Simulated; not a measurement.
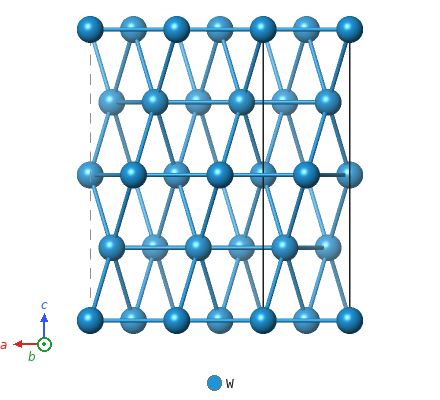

W (Fddd, No. 70): the end point of a relaxation with DFT PBE, scalar-relativistic, plane waves, PAW; the starting structure was generated, so it need not be a known form of this composition.

```cif
data_structure
_symmetry_space_group_name_H-M 'Fddd:1'
_symmetry_Int_Tables_number 70
_cell_length_a 2.6940
_cell_length_b 5.3962
_cell_length_c 9.0667
_cell_angle_alpha 90.000
_cell_angle_beta 90.000
_cell_angle_gamma 90.000
_cell_volume 131.81
loop_
_atom_site_label
_atom_site_type_symbol
_atom_site_symmetry_multiplicity
_atom_site_Wyckoff_symbol
_atom_site_fract_x
_atom_site_fract_y
_atom_site_fract_z
_atom_site_occupancy
W1 W 8 a 0.00000 0.00000 0.00000 1
```

> What will a map of the projected electrostatic potential along [010] show? Computed as the sum of neutral-atom potentials (tabulated electron scattering factors, B = 0.8 Å²) projected along the beam and smoothed by 0.25 Å; brighter is more positive.

The columns repeat on a centred rectangular net of 1.35 × 4.53 Å (plane group c2mm). All columns are alike (W). The shortest distance between visible columns is 1.35 Å in projection. Along the beam the structure repeats every 5.40 Å (by the cell; the image doesn't show it).

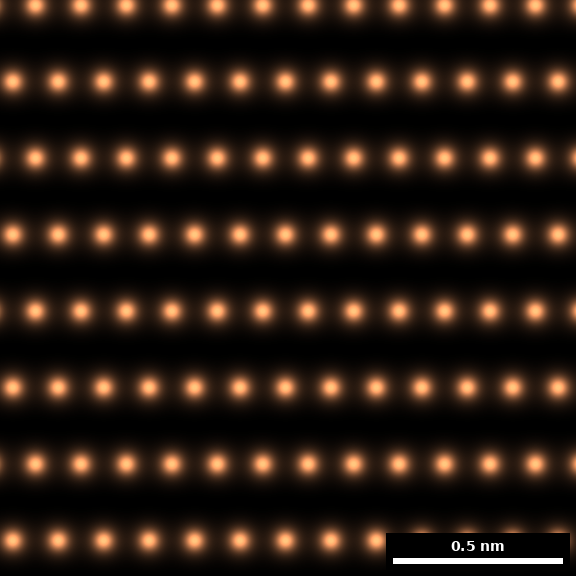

The simulated image.

Run time: the PBE cell relaxation behind this (2 atoms in its input) took 62 s (wall time) on 4 threads (processor not recorded). The program was a development build.
